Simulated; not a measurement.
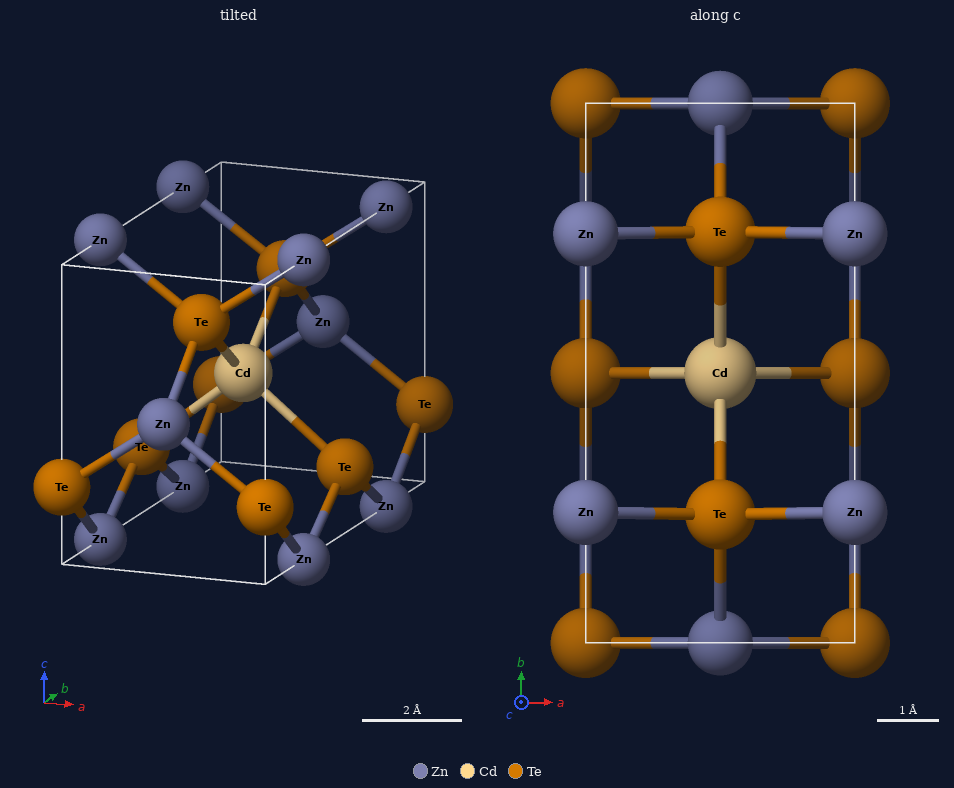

Shown here is a ball-and-stick view of the crystal, taken slightly off an axis and along the c axis. The conventional unit cell is drawn as a box. Cell: a = 4.44 Å, b = 8.90 Å, c = 6.29 Å, α = 90.00°, β = 90.00°, γ = 90.00°.

Provenance: a structure type filled with these elements by a generator (whether the compound takes this form wasn't checked). Earlier steps of the study, as a rule a relaxation of our own, may have changed the cell and positions, so they can lie some per cent off the listed ones. It was run through an electronic-structure code as a DFT input.

Question: Caption:

Answer: Its composition is Zn3CdTe4. It is primitive orthorhombic, space group Pmm2 (No. 25). In the cell are 3 Zn, 1 Cd, 4 Te, which makes 1 formula unit. About every Zn there are four Te in a tetrahedral arrangement at about 2.7 Å. Cd is surrounded by four Te in a tetrahedral arrangement at about 2.8 Å. Te takes three kinds of site: 2h with three Zn and one Cd in a distorted tetrahedral arrangement (about 2.7 Å to Zn, 2.8 Å to Cd); 1a with four Zn in a tetrahedral arrangement at about 2.7 Å; 1b with two Zn and two Cd in a distorted tetrahedral arrangement (about 2.7 Å to Zn, 2.8 Å to Cd). The bonds build a three-dimensional framework.

Results below were computed with DFT PBE, scalar-relativistic, plane waves, PAW; the settings were plane waves to 420 eV, Brillouin-zone sampling on a 6×4×6 mesh, Gaussian smearing of 0.02 eV, no spin polarisation.

Question: Is it conducting or gapped at this level?

Answer: A semiconductor at this level, with a gap of 0.87 eV, direct.

Question: What charge does Bader's analysis assign to each element?

Answer: Zn +0.53 e; Cd +0.51 e; Te -0.52 e.

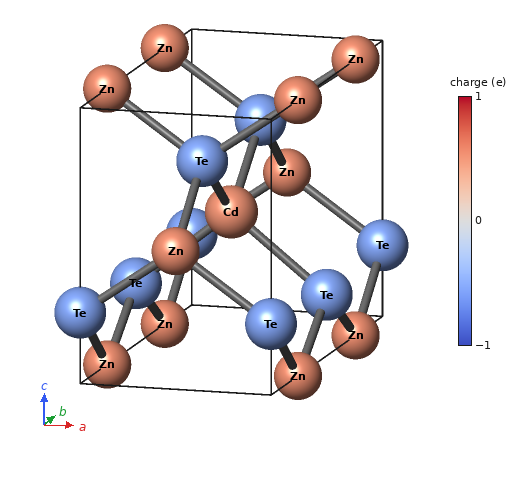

The atoms coloured by those charges. The run's cell of 8 atoms is drawn.

Question: Does the calculation find this structure at rest?

Answer: Yes. All forces vanish to within 0.01 eV/Å. The pressure is 0.0 GPa, close to zero.
